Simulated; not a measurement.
# Geometry relaxation of Al$_{3}$GaN$_{4}$

- system: Al$_{3}$GaN$_{4}$ (Pm-3m, 8 atoms in the cell)
- method: DFT PBE, scalar-relativistic, plane waves, PAW, no spin polarisation

The structure was made by a generator, so it may or may not be a known phase. Figures and captions count atoms from 1; the log counts them from 0 in places.

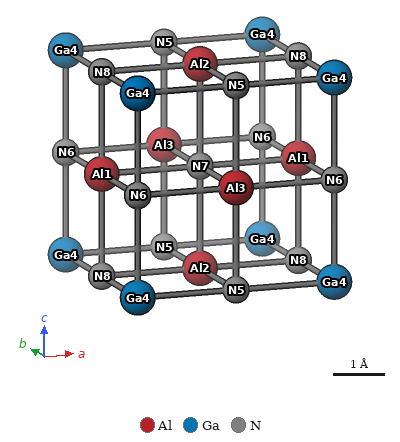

The starting structure (ball-and-stick view of the cell of the calculation, seen slightly off an axis; atoms are numbered from 1 in the order of the input). Near neighbours in the crystal (not all of them lie inside the picture): Al has 6 N at 2.06 Å; Ga has 6 N at 2.06 Å; N has 4 Al at 2.06 Å and 2 Ga at 2.06 Å; N has 6 Al at 2.06 Å.

### Key numbers

| quantity | value |
| --- | --- |
| outcome | converged |
| space group (tolerance 0.01 Å) | Pm-3m (221) |
| electrons treated | 42 |
| free energy | −6938.4652 eV |
| Fermi energy | 12.296 eV |
| gap on the k-point mesh | 1.71 eV |
| pressure | 0.01 GPa |
| final volume | 70.19 Å³ |
| largest force (length of the vector) at the end | under 0.001 eV/Å |
| final cell | a = 4.125 Å, b = 4.125 Å, c = 4.125 Å, α = 90.00°, β = 90.00°, γ = 90.00° |
| hardware | 1 thread of Intel Xeon @ 2.50GHz (Skylake/Cascade Lake), 189 GiB of memory available, shared host |
| wall time | 22 s |
| peak memory | 0.4 GiB |

### Input file
```yaml
crystal:
  lattice:
    - [4.1251065397, 0.0, 0.0]
    - [0.0, 4.1251065397, 0.0]
    - [0.0, 0.0, 4.1251065397]
  atoms:
    - { symbol: Al, position: [0.0, 0.5, 0.5] }
    - { symbol: Al, position: [0.5, 0.5, 0.0] }
    - { symbol: Al, position: [0.5, 0.0, 0.5] }
    - { symbol: Ga, position: [0.0, 0.0, 0.0] }
    - { symbol: "N", position: [0.5, 0.0, 0.0] }
    - { symbol: "N", position: [0.0, 0.0, 0.5] }
    - { symbol: "N", position: [0.5, 0.5, 0.5] }
    - { symbol: "N", position: [0.0, 0.5, 0.0] }
basis:
  ecutwfc: 420
kpoints:
  mp_grid: { grid: [8, 8, 8] }
hamiltonian:
  xc: pbe
scf:
  occupations: { method: gaussian, width: 0.02 }
output:
  forces: true
  stress: true
  eigenvalues: true
  write_density: true
  write_potential: true
  elf: true
  volumetric_format: npy
relax:
  adjacent_minimum: "off"
  f_tol: 0.01
  max_steps: 80
  cell: { stress_tol: 0.05 }
```

Command:
```bash
dft run input.yaml --threads 1 --pin off --max-ram 2560MiB --backend cpu --events-out ev --progress --plain --runs-dir out
```

### What the program printed
```
Engine: dft, x86_64-unknown-linux-gnu
Pseudopotentials: kind: paw
Pseudopotential: Al, paw, valence charge 3, recommended cutoff 420 eV (normal), Al.paw
Pseudopotential: Ga, paw, valence charge 13, recommended cutoff 420 eV (normal), Ga.paw
Pseudopotential: N, paw, valence charge 5, recommended cutoff 420 eV (normal), N.paw
Functional definition: PBE
  parameter kappa = 0.804
  parameter beta = 0.06672455060314922
  exchange = pbe_x(kappa = kappa, mu = beta*pi^2/3)
  correlation = pbe_c(beta = beta)
Crystal: 8 atoms, lattice volume = 70.195 Å³
Basis set: ecut = 420 eV, 1357 PW (Γ), exchange–correlation on 60×60×60 points (8 copies of the dense FFT grid, shifted against one another)
Bands: 29, of which v1, the nominal top of the filled ones, is band 21 counted from 1 (20 counted from 0)
Symmetry: 48 space group operations
Space group: Pm-3m (ITA 221), of the structure as read, at distance tolerance 4.1e-5 Å
k-points: 35 of 512
Non-local potential: Al, projectors of the file, l = 0: 2, l = 1: 2, l = 2: 1
Non-local potential: Ga, projectors of the file, l = 0: 2, l = 1: 2, l = 2: 3, l = 3: 1
Non-local potential: N, projectors of the file, l = 0: 2, l = 1: 2, l = 2: 1
PAW form: soft (Blöchl's): semilocal exchange-correlation on the pseudo side does not see the compensation charge
PAW one-centre angular grid: Al, 110 points (default); XC on 64 Gauss nodes
PAW one-centre angular grid: Ga, 590 points (default); XC on 64 Gauss nodes
PAW one-centre angular grid: N, 110 points (default); XC on 64 Gauss nodes
Initial density: superposition of atomic densities (neutral atoms: chi_scale 0, normalization atom), corrected by the library's trained network
Initial wavefunctions: pseudopotential atomic-orbital guess
Functional: x = pbe(κ = 0.804, μ = 0.2195149727645171), c = pbe(β = 0.06672455060314922)
SCF iter   1: F=—  HF=-6938.463455 eV  |F-HF|=—  |Δ(HF+E_count)|=         —  Δρ=1.76e-3  dr2=9.99e-4  ethr=1.77e-3  ⟨swp⟩=7.9  Hψ=4864  notcnv=0  defer=1
preconditioner: auto → Resta (q_TF=auto, 2.504 Å⁻¹)  ε∞=4.4  [insulator: Δε(μ)=1.716 eV  Ē_g=15.668 eV  σ=0.020 eV  W_gap=1.00  n_scr=18 (ndim 8)  ℏωp=28.7 eV  f_vac=0.000  D(μ)=0.00/eV (n_scr^D=0)  ε∞_Penn≈4.4]
SCF iter   2: F=—  HF=-6938.463621 eV  |F-HF|=—  |Δ(HF+E_count)|=   1.67e-4  Δρ=1.02e-3  dr2=3.39e-4  ethr=2.38e-6  ⟨swp⟩=2.1  Hψ=1927  notcnv=0  defer=44
SCF iter   3: F=—  HF=-6938.463794 eV  |F-HF|=—  |Δ(HF+E_count)|=   1.72e-4  Δρ=1.60e-4  dr2=1.62e-5  ethr=8.07e-7  ⟨swp⟩=3.0  Hψ=1776  notcnv=0  defer=44
SCF iter   4: F=—  HF=-6938.465221 eV  |F-HF|=—  |Δ(HF+E_count)|=   1.43e-3  Δρ=5.51e-5  dr2=1.12e-6  ethr=3.87e-8  ⟨swp⟩=2.2  Hψ=1631  notcnv=0  defer=44
SCF iter   5: F=—  HF=-6938.465221 eV  |F-HF|=—  |Δ(HF+E_count)|=   7.71e-8  Δρ=1.63e-5  dr2=1.37e-7  ethr=2.66e-9  ⟨swp⟩=2.0  Hψ=1611  notcnv=0  defer=44
SCF iter   6: F=-6938.465221 eV  HF=-6938.465221 eV  |F-HF|=2.88e-8  |Δ(HF+E_count)|=   1.48e-8  Δρ=6.47e-6  dr2=3.02e-8  ethr=2.38e-10  ⟨swp⟩=11.9  Hψ=6153  notcnv=0
SCF 1 converged in 6 iterations: F = -6938.465221 eV  dr2 = 3.02e-8
  greatest PAW one-centre occupation: 0.997 electrons in one spin orbital (limit 2), on the Ga atom at site 3 (counted from 0), in its partial waves of l = 2
relax step   1: F+E_penalty+E_count = -6938.46522117 eV  Δ(F+E_penalty+E_count) = +0.000e0 eV  max|allowed force component| = 1.159e-29 eV/Å  Δτ_max = 0.0000 Å  P = +0.013 GPa  Ω = 70.195 Å³  (6 SCF iters, dr2 threshold 1.00e-7 eV, accepted)
Initial density: handed on by an earlier stage of this run
Initial wavefunctions: pseudopotential atomic-orbital guess (no wavefunctions were taken with the density)
iter 1 solved again at ethr=1.96e-8 eV; its pass at ethr=3.10e-3 eV (dr2=8.23e-6 eV) is discarded
SCF iter   1: F=—  HF=-6938.463790 eV  |F-HF|=—  |Δ(HF+E_count)|=         —  Δρ=1.59e-5  dr2=1.65e-7  ethr=1.96e-8  ⟨swp⟩=3.3  Hψ=7823  notcnv=0
preconditioner: auto → Resta (q_TF=auto, 2.504 Å⁻¹)  ε∞=4.4  [insulator: Δε(μ)=1.711 eV  Ē_g=15.678 eV  σ=0.020 eV  W_gap=1.00  n_scr=18 (ndim 8)  ℏωp=28.7 eV  f_vac=0.000  D(μ)=0.00/eV (n_scr^D=0)  ε∞_Penn≈4.4]
SCF iter   2: F=—  HF=-6938.465221 eV  |F-HF|=—  |Δ(HF+E_count)|=   1.43e-3  Δρ=1.19e-5  dr2=9.08e-8  ethr=3.93e-10  ⟨swp⟩=2.4  Hψ=1901  notcnv=0
SCF iter   3: F=—  HF=-6938.465221 eV  |F-HF|=—  |Δ(HF+E_count)|=   1.89e-8  Δρ=6.32e-6  dr2=2.63e-8  ethr=2.16e-10  ⟨swp⟩=1.7  Hψ=1314  notcnv=0
SCF iter   4: F=—  HF=-6938.465221 eV  |F-HF|=—  |Δ(HF+E_count)|=   4.99e-9  Δρ=1.40e-6  dr2=1.14e-9  ethr=6.27e-11  ⟨swp⟩=2.0  Hψ=1453  notcnv=0
SCF iter   5: F=—  HF=-6938.465221 eV  |F-HF|=—  |Δ(HF+E_count)|=  1.02e-10  Δρ=1.22e-6  dr2=1.09e-9  ethr=2.72e-12  ⟨swp⟩=2.0  Hψ=1735  notcnv=0
SCF iter   6: F=-6938.465221 eV  HF=-6938.465221 eV  |F-HF|=1.82e-12  |Δ(HF+E_count)|=  2.49e-10  Δρ=1.29e-7  dr2=5.13e-12  ethr=1.00e-12  ⟨swp⟩=7.0  Hψ=4973  notcnv=0
SCF 2 converged in 6 iterations: F = -6938.465221 eV  dr2 = 5.13e-12
relax step   2: F+E_penalty+E_count = -6938.46522119 eV  Δ(F+E_penalty+E_count) = -2.217e-8 eV  max|allowed force component| = 4.425e-30 eV/Å  Δτ_max = 0.0000 Å  P = +0.013 GPa  Ω = 70.195 Å³  stress off target by 1.27e-2 GPa  SCF on the basis re-selected at this cell (its energy is not comparable with the rows above)  (6 SCF iters)
```

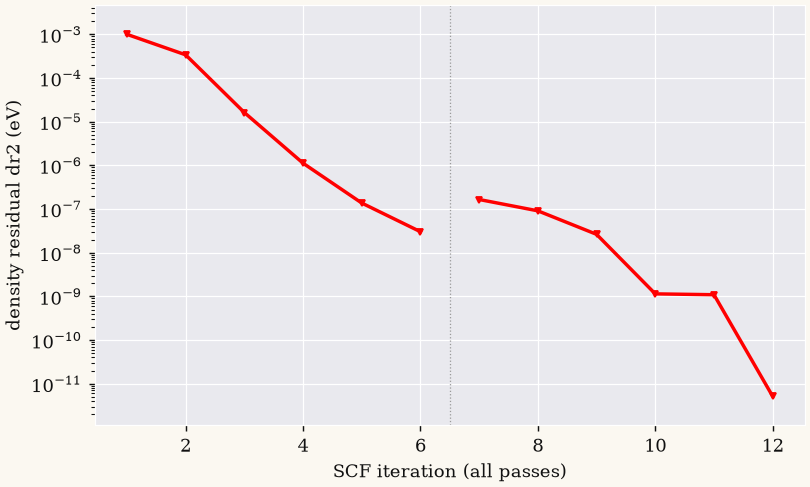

Convergence of the self-consistent field: density residual dr2 against the SCF iteration. The dotted lines part the SCF passes of the relaxation: geometry steps, rejected trials and re-solves on a re-selected basis. The passes take 6 and 6 iterations.

```
basis re-selected at this cell: Δ(F+E_penalty+E_count) = -2.217e-8 eV, ΔP = +0.000 GPa vs the last step (what re-selecting the basis moved, of the pressure what is left beyond the Pulay correction that the steps carried, after the strain that the cell walked since its last selection, with what the two solves' SCF thresholds leave and, on support functions, any second-order correction that the steps lacked; it is no measure of the basis error at this ecutwfc). This SCF's stress stands 1.27e-2 GPa from its target on what of the cell is left free (relax.cell.stress_tol is 5.00e-2 GPa) and its largest allowed force component is 4.43e-30 eV/Å (relax.f_tol is 1.00e-2 eV/Å): within both
SCF converged after 6 iterations
Free energy (F): -6938.465221 eV
Harris-Foulkes:  -6938.465221 eV  (|F-HF|=1.82e-12)
Internal energy: -6938.465221 eV  (E = F + TS)
E sigma→0 (E₀):  -6938.465221 eV
Fermi energy:    12.296082 eV
--- Per-component energies (eV) ---
  E_band       = 143.009708
  E_kinetic    = 731.961344
  E_local      = -2712.288152  (includes V_loc(G=0)·N_el)
  E_nonlocal   = 639.624118
  E_hartree    = 1229.040631
  E_xc         = -436.752195
  E_vxc        = -462.091114  (∫ρ·V_xc dr)
  E_paw        = -3907.958612  (= ΣΔE_a)
  E_vpaw       = -512.277958  (= ΣTr[D̂ρ^β])
  E_aug_tail   = 0.000229  (compensation charges beyond the density's cutoff)
  E_ewald      = -2482.092584
  E_smearing   = -0.000000  (= −TS)
  E_closure    = 0.000000  (closes the sum)
  Σ components = -6938.465221   (vs F -6938.465221, Δ=0.00e0)
--- Forces (eV/Å), atoms counted from 1 ---
  atom   1  Al     0.00000000     0.00000000    -0.00000000
  atom   2  Al     0.00000000    -0.00000000    -0.00000000
  atom   3  Al    -0.00000000    -0.00000000    -0.00000000
  atom   4  Ga    -0.00000000    -0.00000000     0.00000000
  atom   5  N     -0.00000000    -0.00000000    -0.00000000
  atom   6  N      0.00000000    -0.00000000    -0.00000000
  atom   7  N      0.00000000     0.00000000     0.00000000
  atom   8  N      0.00000000     0.00000000    -0.00000000
  max |Σ_I F_I| component: 1.14e-29 eV/Å
--- Stress (GPa, compression-positive) ---
        0.012676      -0.000000       0.000000
        0.000000       0.012676       0.000000
       -0.000000       0.000000       0.012676
  P = ⅓ Tr σ = 0.0127 GPa (0.127 kbar)
--- Band table (eV; the first three rows and the last of 35) ---
  k-point 0: bands = ["-5.8532", "-3.5162", "-3.5162", "-2.2710", "-2.2710", "-2.2710", "-1.8725", "-0.2512", "-0.2512", "4.2646", "4.2646", "4.2646", "8.5537", "8.5537", "8.5537", "8.6773", "8.6773", "8.6773", "11.2805", "11.2805", "11.2805", "13.1513", "15.4042", "15.4042", "16.0712", "17.3108", "17.3108", "17.3108", "24.0588"]
  k-point 1: bands = ["-5.7503", "-3.5087", "-3.5049", "-2.2762", "-2.2762", "-2.2708", "-1.9458", "-0.5269", "-0.2379", "4.3767", "4.3767", "4.6368", "8.3012", "8.3186", "8.3186", "8.4850", "8.7102", "8.7102", "10.8526", "11.1484", "11.1484", "13.6654", "15.7060", "15.8112", "16.4838", "17.4322", "17.7551", "17.7551", "23.2958"]
  k-point 2: bands = ["-5.4498", "-3.5360", "-3.4906", "-2.2887", "-2.2887", "-2.2704", "-2.1372", "-1.0647", "-0.2047", "4.7068", "4.7068", "5.5083", "7.6303", "7.6303", "7.8089", "8.0715", "8.9399", "8.9399", "9.9166", "10.7953", "10.7953", "14.8524", "16.5592", "16.8481", "17.4144", "17.7905", "18.9006", "18.9006", "21.9494"]
  k-point 34: bands = ["-2.7318", "-2.7318", "-2.7318", "-2.6649", "-2.4819", "-2.4819", "-2.3609", "-2.3609", "-2.3609", "2.3740", "3.6450", "3.6450", "3.6450", "10.3458", "10.3458", "10.3458", "10.4493", "10.4493", "10.4493", "11.4407", "11.4407", "16.9629", "16.9629", "16.9629", "17.0957", "21.4742", "21.4742", "21.4742", "21.8615"]
--- Relaxed structure (1 steps of the walk, 1 accepted, 1 SCFs on fresh bases) ---
  F+E_penalty+E_count = -6938.46522119 eV   max|allowed force component| = 4.425e-30 eV/Å   (the final SCF, on the basis selected at the relaxed cell)
  cell:  # Å, volume = 70.1949 Å³
    - [4.1251065397, 0.0, 0.0]
    - [0.0, 4.1251065397, 0.0]
    - [0.0, 0.0, 4.1251065397]
  atoms:
    - { symbol: Al, position: [0.0, 0.5, 0.5] }
    - { symbol: Al, position: [0.5, 0.5, 0.0] }
    - { symbol: Al, position: [0.5, 0.0, 0.5] }
    - { symbol: Ga, position: [0.0, 0.0, 0.0] }
    - { symbol: N, position: [0.5, 0.0, 0.0] }
    - { symbol: N, position: [0.0, 0.0, 0.5] }
    - { symbol: N, position: [0.5, 0.5, 0.5] }
    - { symbol: N, position: [0.0, 0.5, 0.0] }
```

### Trajectory as extended XYZ (Å, eV, eV/Å), 2 frames, from step=1 to step=2
```
8
Lattice="4.1251 0.0000 0.0000 0.0000 4.1251 0.0000 0.0000 0.0000 4.1251" Properties=species:S:1:pos:R:3:forces:R:3 step=1 energy=-6938.46522 pressure_GPa=0.01
Al    0.0000    2.0626    2.0626    0.0000   0.0000   0.0000
Al    2.0626    2.0626    0.0000    0.0000   0.0000   0.0000
Al    2.0626    0.0000    2.0626    0.0000   0.0000   0.0000
Ga    0.0000    0.0000    0.0000    0.0000   0.0000   0.0000
N     2.0626    0.0000    0.0000    0.0000   0.0000   0.0000
N     0.0000    0.0000    2.0626    0.0000   0.0000   0.0000
N     2.0626    2.0626    2.0626    0.0000   0.0000   0.0000
N     0.0000    2.0626    0.0000    0.0000   0.0000   0.0000
8
Lattice="4.1251 0.0000 0.0000 0.0000 4.1251 0.0000 0.0000 0.0000 4.1251" Properties=species:S:1:pos:R:3:forces:R:3 step=2 energy=-6938.46522 pressure_GPa=0.01
Al    0.0000    2.0626    2.0626    0.0000   0.0000   0.0000
Al    2.0626    2.0626    0.0000    0.0000   0.0000   0.0000
Al    2.0626    0.0000    2.0626    0.0000   0.0000   0.0000
Ga    0.0000    0.0000    0.0000    0.0000   0.0000   0.0000
N     2.0626    0.0000    0.0000    0.0000   0.0000   0.0000
N     0.0000    0.0000    2.0626    0.0000   0.0000   0.0000
N     2.0626    2.0626    2.0626    0.0000   0.0000   0.0000
N     0.0000    2.0626    0.0000    0.0000   0.0000   0.0000
```

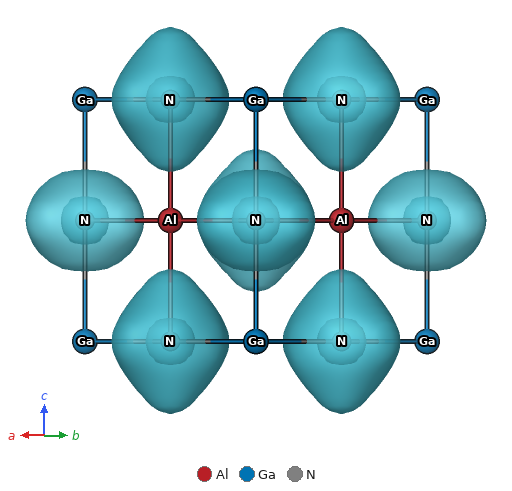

Isosurface of the ELF at 0.65 (cyan), seen along [110]. Core shells and regions of very low density are left out. Sticks mark near contacts. The outline is the cell set on symmetry axes. Values along some short contacts: Al–N (2.06 Å): the ELF is about 0.80 at the midpoint. Ga–N (2.06 Å): the ELF is about 0.35 at the midpoint. In a PAW calculation such maps are meaningful between the atoms, not at the nuclei.

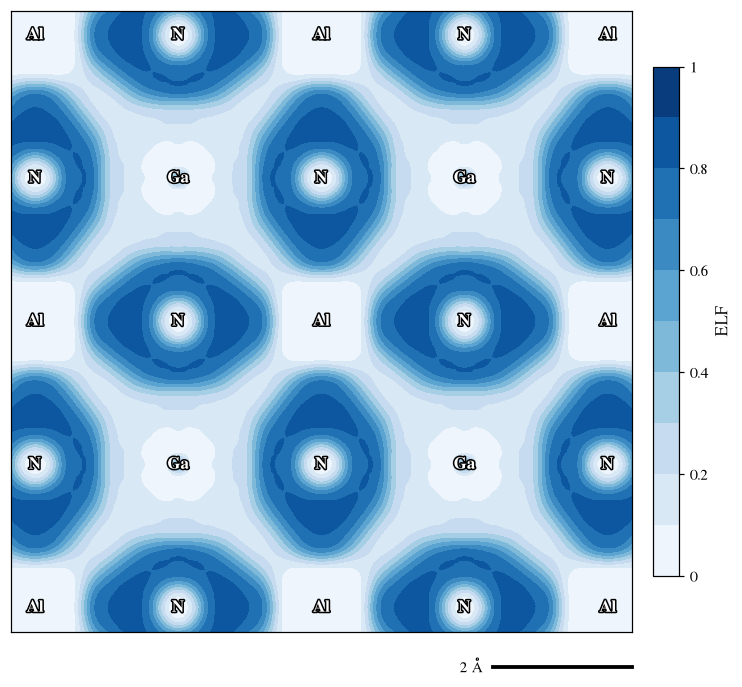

ELF on the (010) plane of the conventional cell. Atoms in the plane: Al, Ga and N. Al–N (2.06 Å): the ELF is about 0.80 at the midpoint. Ga–N (2.06 Å): the ELF is about 0.35 at the midpoint.

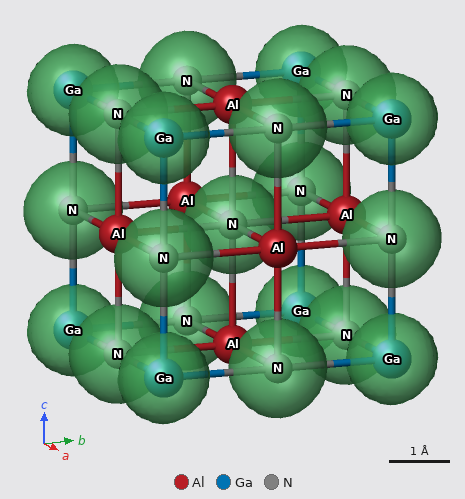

Isosurface of the valence electron density at 0.8 e/Å³ (green), seen slightly off an axis. Sticks mark near contacts. The outline is the cell set on symmetry axes. At this value the density breaks into separate islands; it holds about 60 % of the electrons treated as valence (semicore included). It is pinched off along the Al–N (2.06 Å) and Ga–N (2.06 Å) contacts. On the grid the lowest density along these lines, outside the cores, is 0.39 e/Å³ (Al–N, 2.06 Å) and 0.57 e/Å³ (Ga–N, 2.06 Å).
